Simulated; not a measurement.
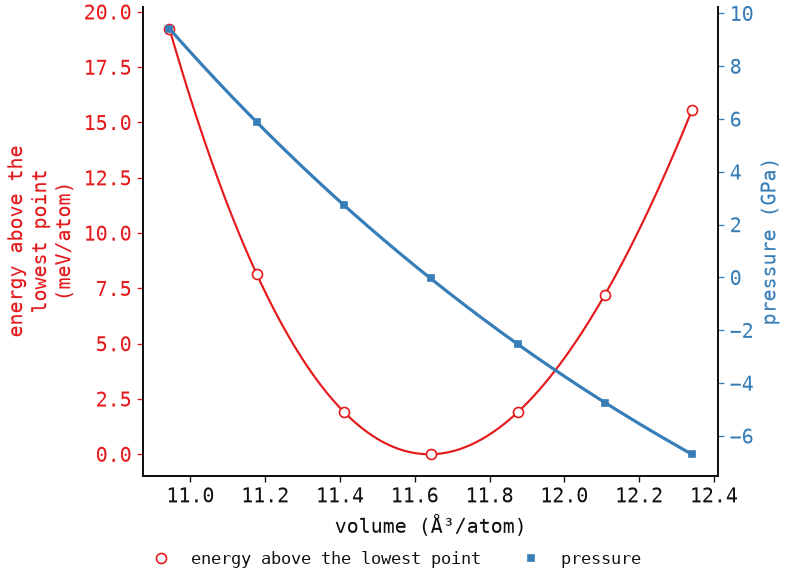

Energy above the lowest point and pressure against volume for I₂O₅, space group Pn-3m (No. 224) (one of a set of cubic test structures, which need not be the stable phase).

A third-order Birch–Murnaghan fit gives V0 = 11.64 Å³/atom, B0 = 132 GPa and B′ = 4.9. The energy above the lowest point is 19.2 meV/atom at volume 10.94 Å³/atom and 15.5 meV/atom at 12.34 Å³/atom; the lowest computed point is at volume 11.64 Å³/atom (0.0 meV/atom), in a single well. The pressure falls from 9.4 GPa at volume 10.94 Å³/atom to −6.7 GPa at 12.34 Å³/atom, and changes sign near 11.64 Å³/atom.

Calculation (development build): equation of state of a cubic crystal from periodic Kohn-Sham density functional theory without spin, third-order Birch-Murnaghan fit to the free energies; pressure corrected for the finite basis. Level: PBE.

- structure type: cubic X2O5
- atoms in cell: 14
- space group number: 224
- lattice centring: simple cubic
- k mesh: 20×20×20
- occupation method: Fermi–Dirac
- occupation width: 0.06123 eV
- wave cutoff: 420 eV
- datasets: soft-1 PAW
- density tolerance: 1.6e−07 eV
- bands: 78
- density cutoff ratio: 4
- search for lower states: default

Keep in mind: cubic model structure, not the ambient form.

Input of one of the runs behind the figure:
```
crystal:
  lattice:
    - [5.462515484503, 0.0, 0.0]
    - [0.0, 5.462515484503, 0.0]
    - [0.0, 0.0, 5.462515484503]
  atoms:
    - { symbol: I, position: [0, 0, 0] }
    - { symbol: I, position: [0.5, 0.5, 0] }
    - { symbol: I, position: [0.5, 0, 0.5] }
    - { symbol: I, position: [0, 0.5, 0.5] }
    - { symbol: O, position: [0.5, 0, 0] }
    - { symbol: O, position: [0, 0.5, 0] }
    - { symbol: O, position: [0, 0, 0.5] }
    - { symbol: O, position: [0.5, 0.5, 0.5] }
    - { symbol: O, position: [0.75, 0.75, 0.25] }
    - { symbol: O, position: [0.75, 0.25, 0.75] }
    - { symbol: O, position: [0.25, 0.75, 0.75] }
    - { symbol: O, position: [0.75, 0.25, 0.25] }
    - { symbol: O, position: [0.25, 0.75, 0.25] }
    - { symbol: O, position: [0.25, 0.25, 0.75] }
kpoints:
  mp_grid: { grid: [20, 20, 20] }
hamiltonian:
  xc: pbe
  pseudopotentials: { kind: paw }
scf:
  occupations: { method: fermi_dirac, width: 0.061225619053 }
output:
  forces: true
  stress: true
```

Command:
```bash
dft run input.yaml --threads 1
```
